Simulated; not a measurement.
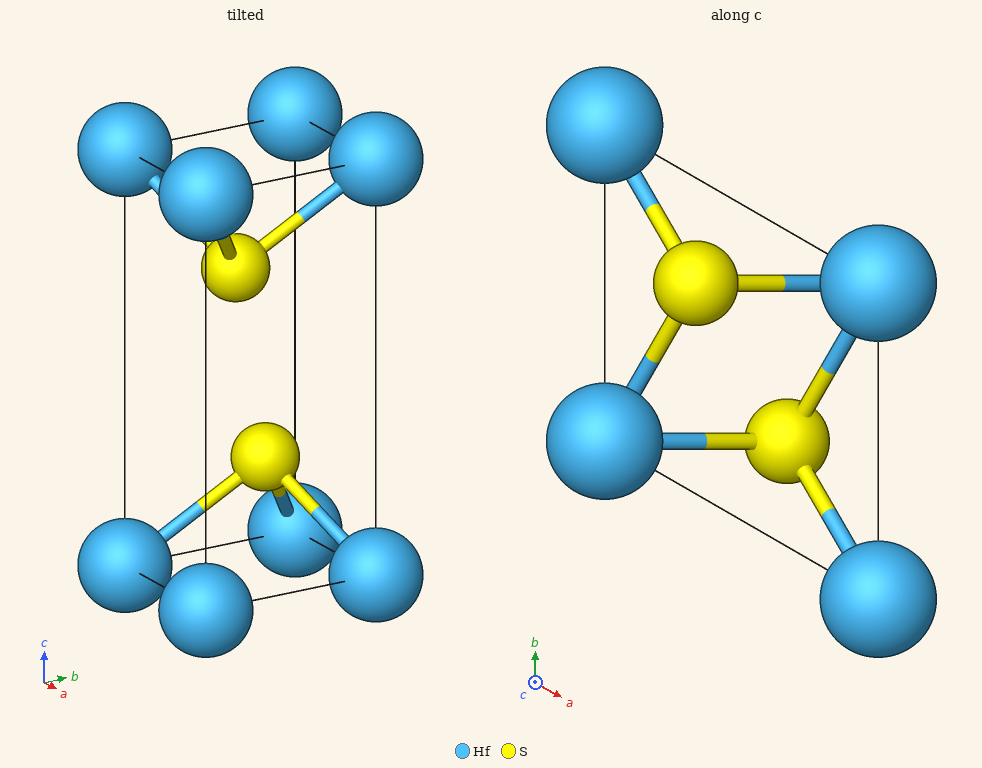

A ball-and-stick rendering, viewed slightly off an axis and along the c axis. Lines trace the edges of the conventional unit cell.

HfS2, cadmium iodide (CdI₂, 1T) type, space group P-3m1 (No. 164), a = 3.630 Å, b = 3.630 Å, c = 5.996 Å, α = 90.00°, β = 90.00°, γ = 120.00°. The cell started as a structure type filled with these elements by a generator (whether the compound takes this form wasn't checked). The cell was then strained or its atoms displaced on purpose. It was the input of a calculation with the program.

This one geometry was computed with an electronic-structure code (DFT, plane waves, PAW) at four levels of theory: HSE06, r2SCAN with spin-orbit coupling, PBE and r2SCAN.

**How does the band gap change with the level of theory?**

PBE: a gap of 1.11 eV, indirect; r2SCAN with spin-orbit coupling: a gap of 1.43 eV, indirect; r2SCAN: a gap of 1.43 eV, indirect; HSE06: a gap of 1.94 eV, indirect.

**Collect the results in a table.**

| level | cutoff (eV) | k-mesh of the run's cell | gap (eV) | pressure (GPa) |
| --- | --- | --- | --- | --- |
| HSE06 | 420 | 6×6×4 | 1.94 | 1.0 |
| r2SCAN with spin-orbit coupling | 500 | 12×12×4 | 1.43 | 0.5 |
| PBE | 420 | 12×12×4 | 1.11 | 1.8 |
| r2SCAN | 500 | 12×12×4 | 1.43 | 0.7 |

Gaps are taken on the k-mesh, the band path or extra points of each run.

Run times: 4 timed runs behind this (inputs of 3 atoms) took 2.4 to 51 s of wall time each, on 2 threads of AMD EPYC 7R13 (Zen 3), plus one NVIDIA H100 GPU for 2 of the runs. Among them: PBE single point, 2.4 s on 2 threads; r2SCAN single point, 5.1 s on 2 threads; HSE06 single point, 51 s on one NVIDIA H100 GPU, with 2 threads. Each time covers all that its run computed. The hosts were shared, so the times are rough. The program was a development build.
